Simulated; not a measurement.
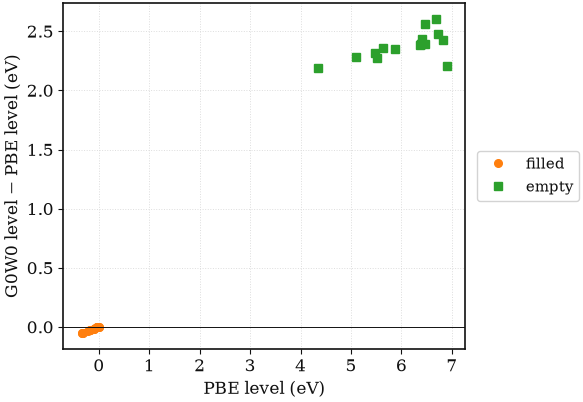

Change of each level from PBE to G0W0 against its PBE energy, both sets counted from their own valence top.

System: rocksalt CsBr, space group Fm-3m (No. 225), 2 atoms in the primitive cell, relaxed with r2SCAN; cubic a = 7.314 Å. Starting point: PBE, built-in PAW set, no spin polarisation, no spin-orbit coupling, 4×4×4 k mesh, 420 eV cutoff, fixed occupations. Many-body step: G0W0 with empty bands 158, screening cutoff 80 eV and frequency treatment contour deformation.

What does G0W0 do to the gap?

Answer. Over the k points that were corrected, the smallest gap goes from 4.35 eV in PBE (direct at Γ) to 6.54 eV in G0W0 (direct at Γ), a change of +2.19 eV (+50 %).

Is the correction a rigid shift of the empty levels?

Answer. Counted from the valence top, the lowest empty level moves by +2.19 eV at Γ, +2.28 eV at X and +2.40 eV at W; over the 8 points that were corrected the shifts run from +2.19 to +2.40 eV: a spread of 0.21 eV on a mean of 2.32 eV, so one scissor shift describes this level only roughly.

What are the quasiparticle weights at the band edges?

Answer. The quasiparticle weight (renormalisation factor) lies between 0.80 and 0.86 for the top filled and first empty levels.

| k point | PBE direct gap (eV) | G0W0 direct gap (eV) |
| --- | --- | --- |
| Γ | 4.35 | 6.54 |
| X | 5.13 | 7.41 |
| W | 6.49 | 8.89 |

Spin-orbit coupling is left out, which matters for Cs and Br. The usual form of CsBr is CsCl-type. Bands, cutoffs and mesh are finite, so these values aren't at the basis limit.

The run behind this (2 atoms in its input) took 17 s on 2 threads of Arm Neoverse V2, with a peak memory of 0.47 GiB. Command: `dft run input.yaml --threads 2 --pin off --max-ram 3686MiB --backend cpu --events-out ev --progress --plain --runs-dir out`. The host was shared, so the time is rough. The program was a development build.
